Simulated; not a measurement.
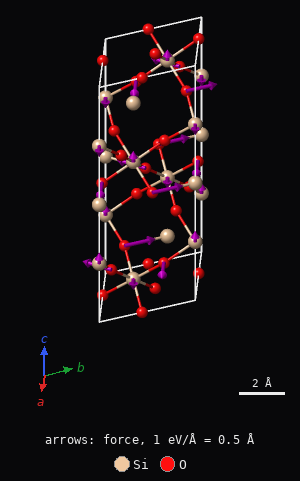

Starting geometry of a crystal of SiO$_{2}$ (a generated structure, set up in R32) (coarse preliminary run) with the computed forces as purple arrows. The picture is a ball-and-stick view of the conventional cell (3 times the calculation's cell), seen from a free direction. Lengths and directions refer to the drawn axes.

The calculation used DFT PBE, scalar-relativistic, plane waves, PAW. Set-up: plane-wave cutoff 420 eV; k-point mesh 4 × 4 × 4; occupations gaussian; smearing width 0.1 eV; no spin polarisation; cell and atoms relaxed; force threshold 0.04 eV/Å; at most 70 steps.

What follows when this structure is relaxed?

Answer. It isn't relaxed: the largest force vector, on O atoms, is 3.16 eV/Å. The atoms end up moving mostly along the starting forces (cosine between the two patterns 0.86). The largest moves relative to the cell, 0.44 Å, are those of O atoms. By element the largest moves are O 0.44 Å, Si 0.18 Å. The drawn cell changes as follows: a = b 4.874 → 4.665 Å (−4.3 %), c 11.939 → 12.569 Å (+5.3 %); the volume changes by −3.6 %. Among the contacts that change: O–Si 2.173 → 1.642 Å, O–Si 1.743 → 1.951 Å, O–Si 1.743 → 1.694 Å. Among the angles between lasting bonds that change: Si–O–Si 162.6° → 138.5°, Si–O–Si 162.6° → 141.7°, Si–O–Si 98.7° → 110.7°. The space group stays R32 (No. 155). Over 8 accepted moves (10 points after the start) the energy falls by 552 meV per atom. The largest force component goes from 3.2 to 0.0025 eV/Å. The pressure goes from −0.14 to 0.03 GPa. At 2 points the geometry stayed and the basis and grid were re-selected for the new cell (energy shift of 0.5 meV per atom at most each time).

Cost: the PBE cell relaxation behind this (9 atoms in its input) took 21 s on one thread of Intel Xeon 6975P-C (Granite Rapids), with a peak memory of 0.39 GiB. Command: `dft run input.yaml --threads 1 --pin off --max-ram 2560MiB --backend cpu --events-out ev --progress --plain --runs-dir out`. The host was shared with other jobs. The program was a development build.
